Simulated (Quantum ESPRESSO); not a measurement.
# Si(111), Cl on both faces, 5 bilayers against a metal electrode: a series in the charge of the slab, part 2 of 4

What law, if any, do the results for Si(111), Cl on both faces, 5 bilayers against a metal electrode follow against the charge of the slab?

Quantum ESPRESSO 7.5; plane-wave DFT, PBE, GBRV ultrasoft pseudopotentials.

So far. Step 2 (Relaxing cell and ions of the reference):  The last row is no step: it is a fresh SCF in the final cell with a new plane-wave basis, +0 meV from the row before.

## 3. Relaxing the ions of the reference

What the set-up leaves free in this member is relaxed.

System of this step: Si(111), Cl on both faces, 5 bilayers. The cell holds 12 atoms: 2 Cl and 10 Si. Cell: a = 3.867 Å, b = 3.867 Å, c = 32.654 Å, α = 90.0°, β = 90.0°, γ = 120.0°. It derives from Si. Vacuum lies along c.

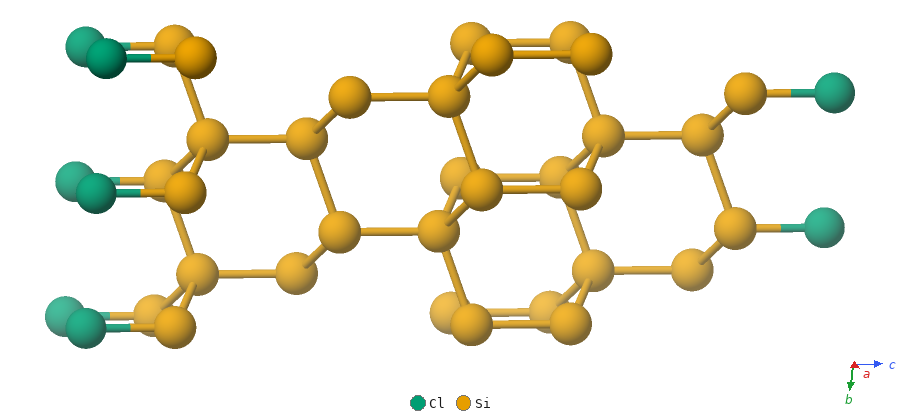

The cell of this step (chlorine teal, silicon orange). 1×2×1 cells are drawn. Some periodic images of atoms are drawn too.

ref.relax.in reads:

```
&control
  prefix = 'ref.relax'
  outdir = './out'
  pseudo_dir = './pseudo'
  nstep = 40
  forc_conv_thr = 0.001
  calculation = 'relax'
/
&system
  ibrav = 0
  nat = 12
  ntyp = 2
  ecutwfc = 40
  ecutrho = 200
  occupations = 'smearing'
  smearing = 'fd'
  degauss = 0.004
/
&electrons
  conv_thr = 1e-08
  mixing_beta = 0.4
  electron_maxstep = 120
  mixing_mode = 'local-TF'
/
&ions
/
ATOMIC_SPECIES
  Cl  35.4500  cl_pbe_v1.4.uspp.F.UPF
  Si  28.0850  si_pbe_v1.uspp.F.UPF
CELL_PARAMETERS angstrom
  3.86699905600000 0.00000000000000 0.00000000000000
  -1.93349952800000 3.34891941897661 0.00000000000000
  0.00000000000000 0.00000000000000 32.65406135029762
ATOMIC_POSITIONS crystal
  Cl  0.000000000000 0.000000000000 0.229484468097
  Si  0.000000000000 0.000000000000 0.294658057036
  Si  0.333333333300 0.666666666700 0.318815932679
  Si  0.333333333300 0.666666666700 0.391289559607
  Si  0.666666666700 0.333333333300 0.415447435250
  Si  0.666666666700 0.333333333300 0.487921062179
  Si  0.000000000000 0.000000000000 0.512078937821
  Si  0.000000000000 0.000000000000 0.584552564750
  Si  0.333333333300 0.666666666700 0.608710440393
  Si  0.333333333300 0.666666666700 0.681184067321
  Si  0.666666666700 0.333333333300 0.705341942964
  Cl  0.666666666700 0.333333333300 0.770515531903
K_POINTS automatic
  12 12 1 0 0 0
```

Launch:

```bash
> OMP_NUM_THREADS=1 mpirun -n 4 pw.x -nk 4 -in ref.relax.in > ref.relax.out
```

Log:

```text
[banner, memory and clock lines left out]
Program PWSCF v.7.5 starts

          URL

     Message from routine setup:
     using ibrav=0 with symmetry is DISCOURAGED, use correct ibrav instead

     G-vector sticks info

     bravais-lattice index     =            0
     lattice parameter (alat)  =       7.3076  a.u.
     unit-cell volume          =    2853.7280 (a.u.)^3
     number of atoms/cell      =           12
     number of atomic types    =            2
     number of electrons       =        54.00
     number of Kohn-Sham states=           32
     kinetic-energy cutoff     =      40.0000  Ry
     charge density cutoff     =     200.0000  Ry
     scf convergence threshold =      1.0E-08
     mixing beta               =       0.4000
     number of iterations used =            8  local-TF  mixing
     energy convergence thresh.=      1.0E-04
     force convergence thresh. =      1.0E-03
     Exchange-correlation= SLA  PW   PBE  PBE
                           (   1   4   3   4   0   0   0)
     nstep                     =           40

     celldm(1)=   7.307569  celldm(2)=   0.000000  celldm(3)=   0.000000
     celldm(4)=   0.000000  celldm(5)=   0.000000  celldm(6)=   0.000000

     crystal axes: (cart. coord. in units of alat)
               a(1) = (   1.000000   0.000000   0.000000 )
               a(2) = (  -0.500000   0.866025   0.000000 )
               a(3) = (   0.000000   0.000000   8.444290 )

     reciprocal axes: (cart. coord. in units 2 pi/alat)
               b(1) = (  1.000000  0.577350 -0.000000 )
               b(2) = (  0.000000  1.154701  0.000000 )
               b(3) = (  0.000000 -0.000000  0.118423 )

     PseudoPot. # 1 for Cl read from file:
     ./pseudo/cl_pbe_v1.4.uspp.F.UPF
     Pseudo is Ultrasoft + core correction, Zval =  7.0
     Generated by new atomic code, or converted to UPF format
     Using radial grid of  909 points,  6 beta functions with:
                l(1) =   0
                l(2) =   0
                l(3) =   1
                l(4) =   1
                l(5) =   2
                l(6) =   2
     Q(r) pseudized with  8 coefficients,  rinner =    1.300   1.300   1.300
                                                       1.300   1.300

     PseudoPot. # 2 for Si read from file:
     ./pseudo/si_pbe_v1.uspp.F.UPF
     Pseudo is Ultrasoft + core correction, Zval =  4.0
     Generated by new atomic code, or converted to UPF format
     Using radial grid of  899 points,  6 beta functions with:
                l(1) =   0
                l(2) =   0
                l(3) =   1
                l(4) =   1
                l(5) =   2
                l(6) =   2
     Q(r) pseudized with  8 coefficients,  rinner =    0.900   0.900   0.900
                                                       0.900   0.900

     atomic species   valence    mass     pseudopotential
     Cl                7.00    35.45000     Cl( 1.00)
     Si                4.00    28.08500     Si( 1.00)

     12 Sym. Ops., with inversion, found ( 6 have fractional translation)

   Cartesian axes

     site n.     atom                  positions (alat units)
         1        Cl     tau(   1) = (   0.0000000   0.0000000   1.9378334  )
         2        Si     tau(   2) = (   0.0000000   0.0000000   2.4881781  )
         3        Si     tau(   3) = (  -0.0000000   0.5773503   2.6921742  )
         4        Si     tau(   4) = (  -0.0000000   0.5773503   3.3041625  )
         5        Si     tau(   5) = (   0.5000000   0.2886751   3.5081586  )
         6        Si     tau(   6) = (   0.5000000   0.2886751   4.1201469  )
         7        Si     tau(   7) = (   0.0000000   0.0000000   4.3241430  )
         8        Si     tau(   8) = (   0.0000000   0.0000000   4.9361314  )
         9        Si     tau(   9) = (  -0.0000000   0.5773503   5.1401275  )
        10        Si     tau(  10) = (  -0.0000000   0.5773503   5.7521158  )
        11        Si     tau(  11) = (   0.5000000   0.2886751   5.9561119  )
        12        Cl     tau(  12) = (   0.5000000   0.2886751   6.5064566  )

     number of k points=    19  Fermi-Dirac smearing, width (Ry)=  0.0040
                       cart. coord. in units 2pi/alat
        k(    1) = (   0.0000000   0.0000000   0.0000000), wk =   0.0138889
        k(    2) = (   0.0000000   0.0962250   0.0000000), wk =   0.0833333
        k(    3) = (   0.0000000   0.1924501   0.0000000), wk =   0.0833333
        k(    4) = (   0.0000000   0.2886751   0.0000000), wk =   0.0833333
        k(    5) = (   0.0000000   0.3849002   0.0000000), wk =   0.0833333
        k(    6) = (   0.0000000   0.4811252   0.0000000), wk =   0.0833333
        k(    7) = (   0.0000000  -0.5773503   0.0000000), wk =   0.0416667
        k(    8) = (   0.0833333   0.1443376   0.0000000), wk =   0.0833333
        k(    9) = (   0.0833333   0.2405626   0.0000000), wk =   0.1666667
        k(   10) = (   0.0833333   0.3367877   0.0000000), wk =   0.1666667
        k(   11) = (   0.0833333   0.4330127   0.0000000), wk =   0.1666667
        k(   12) = (   0.0833333   0.5292377   0.0000000), wk =   0.1666667
        k(   13) = (   0.1666667   0.2886751   0.0000000), wk =   0.0833333
        k(   14) = (   0.1666667   0.3849002   0.0000000), wk =   0.1666667
        k(   15) = (   0.1666667   0.4811252   0.0000000), wk =   0.1666667
        k(   16) = (   0.1666667   0.5773503   0.0000000), wk =   0.0833333
        k(   17) = (   0.2500000   0.4330127   0.0000000), wk =   0.0833333
        k(   18) = (   0.2500000   0.5292377   0.0000000), wk =   0.1666667
        k(   19) = (   0.3333333   0.5773503   0.0000000), wk =   0.0277778

     Dense  grid:   136585 G-vectors     FFT dimensions: (  36,  36, 288)

     Smooth grid:    97611 G-vectors     FFT dimensions: (  30,  30, 250)

     Initial potential from superposition of free atoms

     starting charge      53.9933, renormalised to      54.0000

     negative rho (up, down):  3.124E-02 0.000E+00
     Starting wfcs are   48 randomized atomic wfcs

     per-process dynamical memory:   142.4 Mb

     Self-consistent Calculation

     iteration #  1     ecut=    40.00 Ry     beta= 0.40
     Davidson diagonalization with overlap
     ethr =  1.00E-02,  avg # of iterations =  2.9

     Threshold (ethr) on eigenvalues was too large:
     Diagonalizing with lowered threshold

     Davidson diagonalization with overlap
     ethr =  5.51E-04,  avg # of iterations =  2.2

     negative rho (up, down):  3.161E-02 0.000E+00

     total energy              =    -162.77375375 Ry
     estimated scf accuracy    <       0.30782861 Ry

[...]
-5.0443  -4.3040  -3.3937  -2.7580  -2.7155  -2.5585  -2.3148  -2.0067
    -1.9511  -1.8358  -1.5572  -1.3867  -1.0612  -0.9020  -0.6345  -0.4300
    -0.2254   0.0457   0.1722   2.7858   3.0986   3.3785   3.5854   3.7768

          k = 0.0833 0.3368 0.0000 ( 12180 PWs)   bands (ev):

   -14.6482 -14.6482  -9.7740  -9.4464  -8.9612  -8.3757  -7.8530  -5.7228
    -5.2472  -4.6740  -4.0962  -3.5179  -3.3226  -3.2138  -2.7536  -2.3387
    -2.3016  -2.1434  -2.0245  -1.7084  -1.4922  -1.1893  -1.0124  -0.7754
    -0.4954  -0.2497  -0.0613   2.4010   2.7773   3.1066   3.3542   3.7302

          k = 0.0833 0.4330 0.0000 ( 12178 PWs)   bands (ev):

   -14.5981 -14.5981  -9.2090  -8.9051  -8.4559  -7.9029  -7.3688  -6.1667
    -5.7415  -5.3620  -4.9244  -4.3926  -3.6103  -3.5027  -2.9077  -2.6778
    -2.5115  -2.2974  -2.2444  -1.8513  -1.6886  -1.5035  -1.2742  -0.8907
    -0.7239  -0.4641  -0.2847   2.1631   2.5931   2.8832   3.0434   3.1909

          k = 0.0833 0.5292 0.0000 ( 12192 PWs)   bands (ev):

   -14.5687 -14.5687  -8.6343  -8.4017  -8.0616  -7.6200  -7.1014  -6.5402
    -6.0360  -5.8154  -5.6606  -5.2549  -3.6324  -3.5573  -3.0112  -2.8678
    -2.4333  -2.4005  -2.2699  -2.0043  -1.8964  -1.4968  -1.4669  -0.9590
    -0.8778  -0.5726  -0.4108   2.1517   2.4025   2.5881   2.9191   3.0066

          k = 0.1667 0.2887 0.0000 ( 12199 PWs)   bands (ev):

   -14.6559 -14.6559  -9.8469  -9.5168  -9.0281  -8.4398  -7.9186  -5.6661
    -5.1774  -4.5498  -3.8811  -3.2953  -3.1352  -3.1265  -2.7205  -2.4221
    -2.3347  -2.2208  -1.8932  -1.8315  -1.4242  -1.2914  -1.0691  -0.7776
    -0.7229  -0.6046   0.0131   3.0304   3.2107   3.5965   3.9333   4.1033

          k = 0.1667 0.3849 0.0000 ( 12200 PWs)   bands (ev):

   -14.6060 -14.6060  -9.3382  -9.0254  -8.5617  -7.9926  -7.4532  -6.0091
    -5.5549  -5.0713  -4.5872  -4.0858  -3.4555  -3.4209  -2.8520  -2.8044
    -2.7449  -2.4316  -2.2438  -2.1124  -1.7859  -1.6326  -1.5241  -1.0809
    -0.9832  -0.7811  -0.2354   2.7124   3.2330   3.4386   3.9357   4.0446

          k = 0.1667 0.4811 0.0000 ( 12176 PWs)   bands (ev):

   -14.5691 -14.5691  -8.7463  -8.4735  -8.0747  -7.5784  -7.0356  -6.4793
    -5.9944  -5.6762  -5.3250  -4.8980  -3.5833  -3.5343  -3.0482  -2.9971
    -2.7869  -2.6220  -2.5083  -2.2358  -2.1734  -1.8292  -1.5209  -1.2518
    -1.1393  -0.8994  -0.4737   2.4480   3.1021   3.5327   3.6649   3.7417

          k = 0.1667 0.5774 0.0000 ( 12160 PWs)   bands (ev):

   -14.5554 -14.5554  -8.3252  -8.1578  -7.8875  -7.5042  -6.9582  -6.6602
    -6.0544  -5.7936  -5.6299  -5.5884  -3.6110  -3.5622  -3.1244  -3.0625
    -2.7550  -2.7292  -2.5445  -2.3666  -2.2593  -1.7263  -1.6019  -1.3567
    -1.1892  -0.9240  -0.5776   2.3405   3.1959   3.3725   3.5430   3.6624

          k = 0.2500 0.4330 0.0000 ( 12181 PWs)   bands (ev):

   -14.5692 -14.5692  -8.7912  -8.5072  -8.0890  -7.5674  -7.0052  -6.4460
    -5.9538  -5.5385  -5.1422  -4.7531  -3.5288  -3.4875  -3.1950  -3.1691
    -2.8985  -2.7570  -2.6686  -2.2395  -2.1989  -2.0544  -1.6104  -1.4410
    -1.2438  -0.8459  -0.5286   2.8032   2.8496   3.5271   3.9013   4.0592

          k = 0.2500 0.5292 0.0000 ( 12165 PWs)   bands (ev):

   -14.5478 -14.5478  -8.2106  -8.0078  -7.7299  -7.4059  -6.8246  -6.7544
    -6.0670  -5.8366  -5.6583  -5.3951  -3.6122  -3.5772  -3.4177  -3.3766
    -3.0609  -2.8786  -2.7504  -2.5255  -2.4663  -1.8950  -1.7858  -1.5149
    -1.2536  -0.9354  -0.7801   2.5689   3.0791   3.2083   3.6611   4.3480

          k = 0.3333 0.5774 0.0000 ( 12168 PWs)   bands (ev):

   -14.5400 -14.5400  -7.6960  -7.6960  -7.6665  -7.6617  -6.8225  -6.8225
    -5.8353  -5.8339  -5.8339  -5.8030  -3.6440  -3.6440  -3.5588  -3.5588
    -3.2754  -2.8745  -2.8745  -2.6398  -2.4851  -1.9531  -1.9531  -1.2780
    -1.2780  -1.1382  -0.8885   2.7804   2.7804   3.1477   3.8794   3.8794

     the Fermi energy is     1.3040 ev

!    total energy              =    -162.75083902 Ry
     estimated scf accuracy    <          9.0E-11 Ry
     smearing contrib. (-TS)   =      -0.00000236 Ry
     internal energy E=F+TS    =    -162.75083666 Ry

     The total energy is F=E-TS. E is the sum of the following terms:
     one-electron contribution =   -1112.09884039 Ry
     hartree contribution      =     571.39940907 Ry
     xc contribution           =     -61.84120817 Ry
     ewald contribution        =     439.78980283 Ry

     convergence has been achieved in  12 iterations

     negative rho (up, down):  2.811E-02 0.000E+00

     Forces acting on atoms (cartesian axes, Ry/au):

     atom    1 type  1   force =     0.00000000    0.00000000    0.00082775
     atom    2 type  2   force =     0.00000000    0.00000000   -0.00003067
     atom    3 type  2   force =    -0.00000000   -0.00000000    0.00195831
     atom    4 type  2   force =     0.00000000    0.00000000   -0.00021562
     atom    5 type  2   force =     0.00000000    0.00000000   -0.00107315
     atom    6 type  2   force =     0.00000000    0.00000000   -0.00049290
     atom    7 type  2   force =     0.00000000    0.00000000    0.00049290
     atom    8 type  2   force =     0.00000000    0.00000000    0.00107315
     atom    9 type  2   force =     0.00000000    0.00000000    0.00021562
     atom   10 type  2   force =    -0.00000000    0.00000000   -0.00195831
     atom   11 type  2   force =     0.00000000    0.00000000    0.00003067
     atom   12 type  1   force =    -0.00000000   -0.00000000   -0.00082775

     Total force =     0.003453     Total SCF correction =     0.000022
     Energy error            =      2.5E-05 Ry
     Gradient error          =      2.0E-03 Ry/Bohr

     number of scf cycles    =   7
     number of bfgs steps    =   6

     energy             old  =    -162.7508142405 Ry
     energy             new  =    -162.7508390206 Ry

     CASE: energy            _new < energy            _old

     new trust radius        =       0.0038294872 bohr
     new conv_thr            =            1.0E-10 Ry

ATOMIC_POSITIONS (crystal)
Cl               0.0000000000        0.0000000000        0.2309459634
Si              -0.0000000000       -0.0000000000        0.2945463819
Si               0.3333333333        0.6666666667        0.3181657662
Si               0.3333333333        0.6666666667        0.3908884528
Si               0.6666666667        0.3333333333        0.4152814950
Si               0.6666666667        0.3333333333        0.4878858008
Si              -0.0000000000       -0.0000000000        0.5121141992
Si              -0.0000000000       -0.0000000000        0.5847185050
Si               0.3333333333        0.6666666667        0.6091115472
Si               0.3333333333        0.6666666667        0.6818342338
Si               0.6666666667        0.3333333333        0.7054536181
Cl               0.6666666667        0.3333333333        0.7690540366

     XML data file
     NEW-OLD atomic charge density approx. for the potential

     negative rho (up, down):  2.789E-02 0.000E+00

     per-process dynamical memory:   159.1 Mb

     Self-consistent Calculation

     iteration #  1     ecut=    40.00 Ry     beta= 0.40
     Davidson diagonalization with overlap
     ethr =  1.00E-06,  avg # of iterations =  2.3

     Threshold (ethr) on eigenvalues was too large:
     Diagonalizing with lowered threshold

     Davidson diagonalization with overlap
     ethr =  1.09E-08,  avg # of iterations =  5.6

     negative rho (up, down):  2.790E-02 0.000E+00

     total energy              =    -162.75085482 Ry
     estimated scf accuracy    <       0.00000506 Ry

     iteration #  2     ecut=    40.00 Ry     beta= 0.40
     Davidson diagonalization with overlap
     ethr =  9.38E-09,  avg # of iterations =  1.0

     negative rho (up, down):  2.792E-02 0.000E+00

     total energy              =    -162.75085410 Ry
     estimated scf accuracy    <       0.00000264 Ry

     iteration #  3     ecut=    40.00 Ry     beta= 0.40
     Davidson diagonalization with overlap
     ethr =  4.89E-09,  avg # of iterations =  2.0

     negative rho (up, down):  2.791E-02 0.000E+00
```

Run time: 15 min. Hardware: 4 MPI ranks of Arm Neoverse V1, shared host; peak memory 1.1 GiB.

The steps of the relaxation:

| step | energy less that of the first step (eV) | largest force (eV/Å) |
| --- | --- | --- |
| 1 | 0.0000 | 0.8353 |
| 2 | -0.0336 | 0.4118 |
| 3 | -0.0435 | 0.1795 |
| 4 | -0.0453 | 0.1386 |
| 5 | -0.0467 | 0.0892 |
| 6 | -0.0479 | 0.0385 |
| 7 | -0.0482 | 0.0504 |
| 8 | -0.0484 | 0.0408 |
| 9 | -0.0486 | 0.0267 |
| 10 | -0.0487 | 0.0245 |

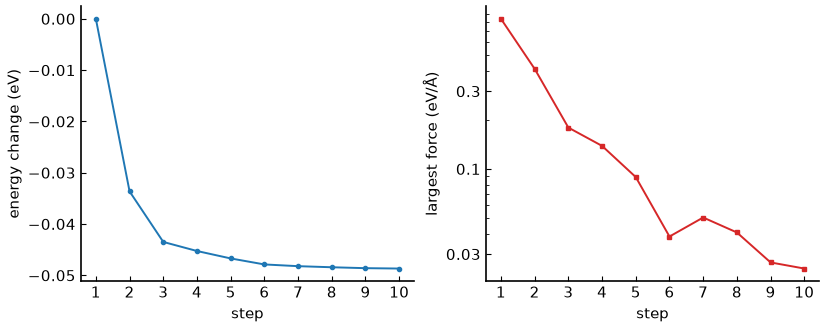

Energy and largest force along the relaxation.

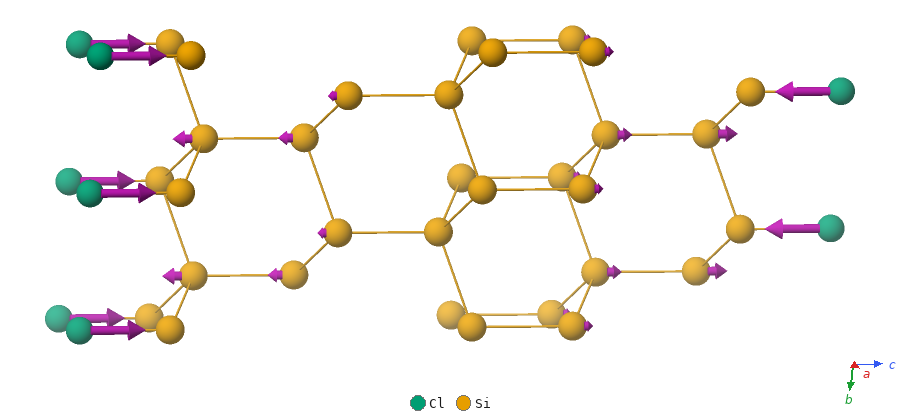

Displacements in the relaxation, exaggerated; the longest in the cell stands for 0.05 Å. 1×2×1 cells are drawn. Some periodic images of atoms are drawn too.

The atoms that moved most (Å):

| atom | dx | dy | dz | length |
| --- | --- | --- | --- | --- |
| Cl1 | 0.000 | 0.000 | 0.050 | 0.050 |
| Cl12 | 0.000 | 0.000 | -0.050 | 0.050 |
| Si10 | 0.000 | 0.000 | 0.018 | 0.018 |
| Si3 | 0.000 | 0.000 | -0.018 | 0.018 |
| Si9 | 0.000 | 0.000 | 0.013 | 0.013 |
| Si4 | 0.000 | 0.000 | -0.013 | 0.013 |
| Si8 | 0.000 | 0.000 | 0.008 | 0.008 |
| Si5 | 0.000 | 0.000 | -0.008 | 0.008 |

The relaxation lowers the energy by 4 meV an atom.

Numbers from this step:

* free energy: -2214.3384 eV
* Fermi energy: 1.306 eV

[end of part 2 of 4]

[Logs are printed without paths, hosts, clocks, repeated set-up lines and the standing remarks that a program may print on its own settings, such as how far it seeks lower states.]

[Hosts, paths, dates, database ids (printed as entryN), source tags and the programs' standing remarks are cut or masked in the printed files.]

[Maps of the electrostatic potential energy from the unnamed code leave out the sawtooth potential of an applied field or a dipole correction, so their vacuum need not be flat; planar profiles and work functions include it.]
